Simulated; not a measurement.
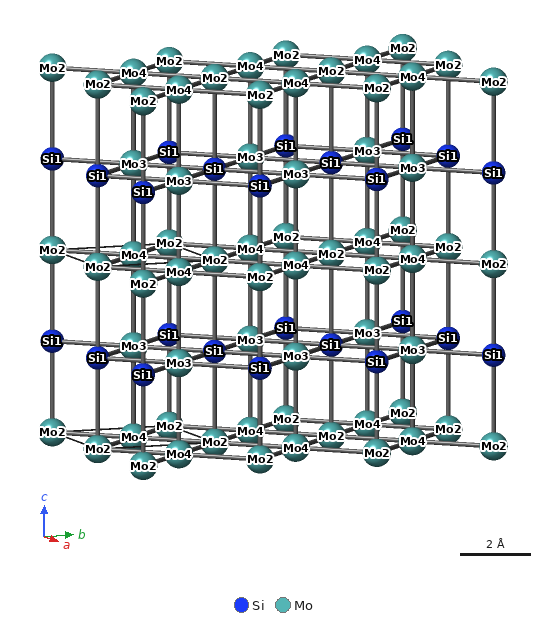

The structure as given in the input (ball-and-stick view of the cell of the calculation, repeated 2 × 3 × 2, seen slightly off an axis; atoms are numbered from 1 in the order of the input). An atom can appear more than once, as a periodic image.

# Mending a geometry relaxation on Mo3Si

System: Mo3Si (P4/mmm, 4 atoms in the cell).
Method of run 1: DFT, PBE, plane waves, PAW, no spin polarisation.

The structure was made by a generator, so it may or may not be a known phase. Some settings of this run were made unusual or wrong on purpose. Text and figures count atoms from 1; the logs count them from 0 in places.

The input, run 1:
```yaml
crystal:
  lattice:
    - [3.5875617196, 0.0, 0.0]
    - [0.0, 3.5875617196, 0.0]
    - [0.0, 0.0, 5.2733473424]
  atoms:
    - { symbol: Si, position: [0.0, 0.0, 0.5] }
    - { symbol: Mo, position: [0.0, 0.0, 0.0] }
    - { symbol: Mo, position: [0.5, 0.5, 0.5] }
    - { symbol: Mo, position: [0.5, 0.5, 0.0] }
basis:
  ecutwfc: 420
kpoints:
  mp_grid: { grid: [14, 14, 10] }
hamiltonian:
  xc: pbe
scf:
  occupations: { method: fixed }
  max_iter: 100
output:
  forces: true
  eigenvalues: true
  stress: true
relax:
  adjacent_minimum: "off"
  f_tol: 0.01
  max_steps: 80
  cell: { stress_tol: 0.05 }
```

Command:
```bash
dft run input.yaml --threads 1 --pin off --max-ram 2560MiB --backend cpu --events-out ev --progress --plain --runs-dir out
```

Hardware: 1 thread of Arm Neoverse V1, 24 GiB of memory available, shared host.

Output, shortened to warnings, some set-up lines, iterations and results (run 1):
```
WARN: a fill by count may have filled part of one level: at k-index 2 the highest filled band, 16.422804 eV, and the lowest empty band, 16.422804 eV, stand 3.553e-15 eV apart, within the solve's uncertainty, 6.325e-6 eV. If they are one level, whatever splits it, however little, can move the result. A smearing (`scf.occupations.method` with a `width`) well over the split that the run's …
Basis set: ecut = 420 eV, 1309 PW (Γ), exchange–correlation on 48×48×72 points (8 copies of the dense FFT grid, shifted against one another)
Symmetry: 16 space group operations
k-points: 216 of 1960
Initial density: superposition of atomic densities (neutral atoms: chi_scale 0, normalization atom), corrected by the library's trained network
[...]
SCF iter   1: F=—  HF=-15500.064847 eV  |F-HF|=—  |Δ(HF+E_count)|=         —  Δρ=1.51e-2  dr2=3.36e-1  ethr=1.77e-3  ⟨swp⟩=4.4  Hψ=21242  notcnv=0  defer=376
SCF iter   2: F=—  HF=-15500.041178 eV  |F-HF|=—  |Δ(HF+E_count)|=   2.37e-2  Δρ=1.04e-2  dr2=1.77e-1  ethr=7.29e-4  ⟨swp⟩=2.0  Hψ=8276  notcnv=0  defer=615
SCF iter   3: F=—  HF=-15500.027484 eV  |F-HF|=—  |Δ(HF+E_count)|=   1.37e-2  Δρ=3.82e-3  dr2=1.14e-2  ethr=3.85e-4  ⟨swp⟩=2.0  Hψ=6933  notcnv=0  defer=580
SCF iter   4: F=—  HF=-15500.025221 eV  |F-HF|=—  |Δ(HF+E_count)|=   2.26e-3  Δρ=1.70e-3  dr2=4.50e-3  ethr=2.49e-5  ⟨swp⟩=2.0  Hψ=8405  notcnv=0  defer=647
SCF iter   5: F=—  HF=-15500.024958 eV  |F-HF|=—  |Δ(HF+E_count)|=   2.63e-4  Δρ=8.63e-4  dr2=6.50e-4  ethr=9.79e-6  ⟨swp⟩=2.0  Hψ=7814  notcnv=0  defer=630
[... 40 lines ...]
SCF iter   5: F=—  HF=-15500.030097 eV  |F-HF|=—  |Δ(HF+E_count)|=  3.93e-10  Δρ=4.03e-7  dr2=1.29e-10  ethr=1.60e-12  ⟨swp⟩=2.0  Hψ=7689  notcnv=0  defer=241
SCF iter   6: F=—  HF=-15500.030097 eV  |F-HF|=—  |Δ(HF+E_count)|=  1.64e-11  Δρ=4.50e-7  dr2=3.12e-10  ethr=1.00e-12  ⟨swp⟩=9.1  Hψ=25112  notcnv=0  recentre
SCF iter   7: F=-15500.030097 eV  HF=-15500.030097 eV  |F-HF|=9.09e-12  |Δ(HF+E_count)|=  4.18e-11  Δρ=1.52e-7  dr2=1.44e-11  ethr=1.00e-12  ⟨swp⟩=3.0  Hψ=20632  notcnv=0
SCF 5 converged in 7 iterations: F = -15500.030097 eV  dr2 = 1.44e-11
relax step   5: F+E_penalty+E_count = -15500.03009659 eV  Δ(F+E_penalty+E_count) = -8.343e-5 eV  max|allowed force component| = 3.353e-30 eV/Å  Δτ_max = 0.0000 Å  P = +0.012 …
basis re-selected at this cell: Δ(F+E_penalty+E_count) = -8.343e-5 eV, ΔP = -0.000 GPa vs the last step (what re-selecting the basis moved, of the pressure what is left beyond the Pulay correction that the steps carried, after the strain that the cell walked since its last selection, with what the …
SCF converged after 7 iterations
Free energy (F): -15500.030097 eV
Harris-Foulkes:  -15500.030097 eV  (|F-HF|=9.09e-12)
Internal energy: -15500.030097 eV  (E = F + TS)
E sigma→0 (E₀):  -15500.030097 eV
Fermi energy:    17.051418 eV
--- Per-component energies (eV) ---
  E_band       = -316.829545
  E_kinetic    = 1365.959903
  E_local      = -3300.628798  (includes V_loc(G=0)·N_el)
  E_nonlocal   = 460.782178
  E_hartree    = 1162.843048
  E_xc         = -603.923614
  E_vxc        = -731.474151  (∫ρ·V_xc dr)
  E_paw        = -10118.593501  (= ΣΔE_a)
  E_vpaw       = -437.154955  (= ΣTr[D̂ρ^β])
  E_aug_tail   = 0.000145  (compensation charges beyond the density's cutoff)
  E_ewald      = -4466.469458
  E_smearing   = -0.000000  (= −TS)
  E_closure    = -0.000000  (closes the sum)
  Σ components = -15500.030097   (vs F -15500.030097, Δ=0.00e0)
--- Forces (eV/Å), atoms counted from 1 ---
  atom   1  Si     0.00000000     0.00000000     0.00000000
  atom   2  Mo    -0.00000000    -0.00000000     0.00000000
  atom   3  Mo    -0.00000000    -0.00000000     0.00000000
  atom   4  Mo    -0.00000000    -0.00000000     0.00000000
  max |Σ_I F_I| component: 1.34e-29 eV/Å
--- Stress (GPa, compression-positive) ---
        0.013024       0.000000       0.000000
        0.000000       0.013024       0.000000
        0.000000       0.000000       0.010450
  P = ⅓ Tr σ = 0.0122 GPa (0.122 kbar)
--- Relaxed structure (4 steps of the walk, 4 accepted, 1 SCFs on fresh bases) ---
  F+E_penalty+E_count = -15500.03009659 eV   max|allowed force component| = 3.353e-30 eV/Å   (the final SCF, on the basis selected at the relaxed cell)
  cell:  # Å, volume = 68.2679 Å³
    - [3.580809878513343, 0.0, 0.0]
    - [1.058664062390967e-35, 3.580809878513343, 0.0]
    - [0.0, 0.0, 5.32419602047862]
  atoms:
    - { symbol: Si, position: [-1.0295023581351593e-35, 1.225442017640196e-36, 0.49999999999999994] }
    - { symbol: Mo, position: [-3.7680703750968596e-36, -4.783811084905578e-37, 0.0] }
[...]
```

### What went wrong, and how is the input to be mended?

This input holds a deliberate fault: fixed occupations whatever the gap (`scf.occupations`). Fixed occupations are valid only where a gap stays open. The run converged all the same; its numbers are those of the faulty input and shouldn't be used. Notes on the run: filled and empty bands overlap.

A run of the same system that converges differs from this input as follows (lines with − go, lines with + come):
```diff
-  occupations: { method: fixed }
-  max_iter: 100
+  occupations: { method: gaussian, width: 0.1 }
```

Output, shortened to warnings, some set-up lines, iterations and results (run 2):
```
Basis set: ecut = 420 eV, 1309 PW (Γ), exchange–correlation on 48×48×72 points (8 copies of the dense FFT grid, shifted against one another)
Symmetry: 16 space group operations
k-points: 216 of 1960
Initial density: superposition of atomic densities (neutral atoms: chi_scale 0, normalization atom), corrected by the library's trained network
[...]
SCF iter   1: F=—  HF=-15500.373236 eV  |F-HF|=—  |Δ(HF+E_count)|=         —  Δρ=1.09e-2  dr2=2.13e-1  ethr=1.77e-3  ⟨swp⟩=5.1  Hψ=23446  notcnv=0
SCF iter   2: F=—  HF=-15500.362303 eV  |F-HF|=—  |Δ(HF+E_count)|=   1.09e-2  Δρ=5.16e-3  dr2=5.26e-2  ethr=4.62e-4  ⟨swp⟩=1.0  Hψ=7777  notcnv=0  defer=1
SCF iter   3: F=—  HF=-15500.358629 eV  |F-HF|=—  |Δ(HF+E_count)|=   3.67e-3  Δρ=6.43e-4  dr2=6.51e-4  ethr=1.14e-4  ⟨swp⟩=1.4  Hψ=6126  notcnv=0  defer=1
SCF iter   4: F=—  HF=-15500.358557 eV  |F-HF|=—  |Δ(HF+E_count)|=   7.21e-5  Δρ=9.90e-5  dr2=1.22e-5  ethr=1.42e-6  ⟨swp⟩=2.4  Hψ=9250  notcnv=0  defer=1
SCF iter   5: F=—  HF=-15500.358723 eV  |F-HF|=—  |Δ(HF+E_count)|=   1.66e-4  Δρ=2.38e-5  dr2=3.09e-7  ethr=2.64e-8  ⟨swp⟩=2.0  Hψ=7964  notcnv=0  defer=1
[... 24 lines ...]
SCF iter   6: F=-15500.358739 eV  HF=-15500.358739 eV  |F-HF|=5.46e-12  |Δ(HF+E_count)|=  5.46e-12  Δρ=4.28e-8  dr2=1.59e-12  ethr=1.00e-12  ⟨swp⟩=1.0  Hψ=6048  notcnv=0
SCF iter   7: F=-15500.358739 eV  HF=-15500.358739 eV  |F-HF|=3.64e-12  |Δ(HF+E_count)|=  3.64e-12  Δρ=1.52e-8  dr2=1.88e-13  ethr=1.00e-12  ⟨swp⟩=1.0  Hψ=6048  notcnv=0
SCF iter   8: F=-15500.358739 eV  HF=-15500.358739 eV  |F-HF|=0.00e0  |Δ(HF+E_count)|=  1.82e-12  Δρ=5.69e-9  dr2=2.89e-14  ethr=1.00e-12  ⟨swp⟩=1.1  Hψ=13022  notcnv=0
SCF 4 converged in 8 iterations: F = -15500.358739 eV  dr2 = 2.89e-14
relax step   4: F+E_penalty+E_count = -15500.35873918 eV  Δ(F+E_penalty+E_count) = +8.112e-6 eV  max|allowed force component| = 4.425e-28 eV/Å  Δτ_max = 0.0000 Å  P = +0.002 …
basis re-selected at this cell: Δ(F+E_penalty+E_count) = +8.112e-6 eV, ΔP = +0.000 GPa vs the last step (what re-selecting the basis moved, of the pressure what is left beyond the Pulay correction that the steps carried, after the strain that the cell walked since its last selection, with what the …
SCF converged after 8 iterations
Free energy (F): -15500.358739 eV
Harris-Foulkes:  -15500.358739 eV  (|F-HF|=0.00e0)
Internal energy: -15500.337295 eV  (E = F + TS)
E sigma→0 (E₀):  -15500.348017 eV
Entropy (-TS):   -0.021444 eV (-5.361 meV/atom)
Fermi energy:    16.333368 eV
--- Per-component energies (eV) ---
  E_band       = -310.355636
  E_kinetic    = 1366.409359
  E_local      = -3282.660306  (includes V_loc(G=0)·N_el)
  E_nonlocal   = 460.720270
  E_hartree    = 1157.095673
  E_xc         = -604.218800
  E_vxc        = -731.869593  (∫ρ·V_xc dr)
  E_paw        = -10118.585845  (= ΣΔE_a)
  E_vpaw       = -437.146854  (= ΣTr[D̂ρ^β])
  E_aug_tail   = 0.000137  (compensation charges beyond the density's cutoff)
  E_ewald      = -4479.097782
  E_smearing   = -0.021444  (= −TS)
  E_closure    = 0.000000  (closes the sum)
  Σ components = -15500.358739   (vs F -15500.358739, Δ=0.00e0)
--- Forces (eV/Å), atoms counted from 1 ---
  atom   1  Si     0.00000000     0.00000000     0.00000000
  atom   2  Mo    -0.00000000     0.00000000    -0.00000000
  atom   3  Mo     0.00000000    -0.00000000     0.00000000
  atom   4  Mo    -0.00000000     0.00000000     0.00000000
  max |Σ_I F_I| component: 3.51e-28 eV/Å
--- Stress (GPa, compression-positive) ---
       -0.002712      -0.000000       0.000000
       -0.000000      -0.002712      -0.000000
        0.000000      -0.000000       0.011379
  P = ⅓ Tr σ = 0.0020 GPa (0.020 kbar)
--- Relaxed structure (3 steps of the walk, 3 accepted, 1 SCFs on fresh bases) ---
  F+E_penalty+E_count = -15500.35873918 eV   max|allowed force component| = 4.425e-28 eV/Å   (the final SCF, on the basis selected at the relaxed cell)
  cell:  # Å, volume = 67.8319 Å³
    - [3.5865943699449994, -1.5879960935864504e-35, 0.0]
    - [5.293320311954835e-36, 3.5865943699449994, 0.0]
    - [0.0, 0.0, 5.273141974558286]
  atoms:
    - { symbol: Si, position: [-1.215530354262224e-35, -1.2582078469888644e-36, 0.5000000000000001] }
[...]
```

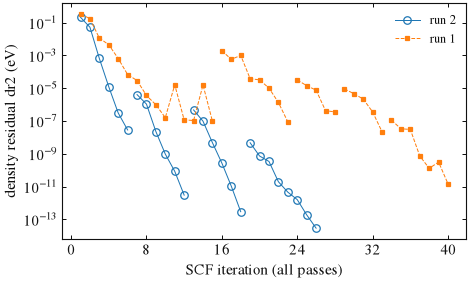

Convergence of the two runs: density residual dr2 against the SCF iteration. A break in a curve parts two SCF passes. Run 2 takes 26 iterations in all, and run 1 takes 40.

The two runs side by side:

```csv
quantity,run 1,run 2
outcome,converged,converged
free energy per atom (eV),−3875.0075,−3875.0897
"energy per atom, smearing taken to zero (eV)",−3875.0075,−3875.0870
gap on the mesh (eV),0.00,0.00
pressure (GPa),0.01,0.00
volume per atom (Å³),17.07,16.96
largest force (eV/Å),0.000,0.000
SCF iterations,40,26
irreducible k-points,216,216
wall time (shared host),2.1 min,83 s
```

The total energy of run 2 is 79.5 meV per atom lower, which measures the change of settings and not a stability. The volume per atom goes from 17.07 to 16.96 Å³. The SCF takes 26 iterations over all geometry steps against 40. On the same kind of shared host run 2 took about 0.65 times as long.
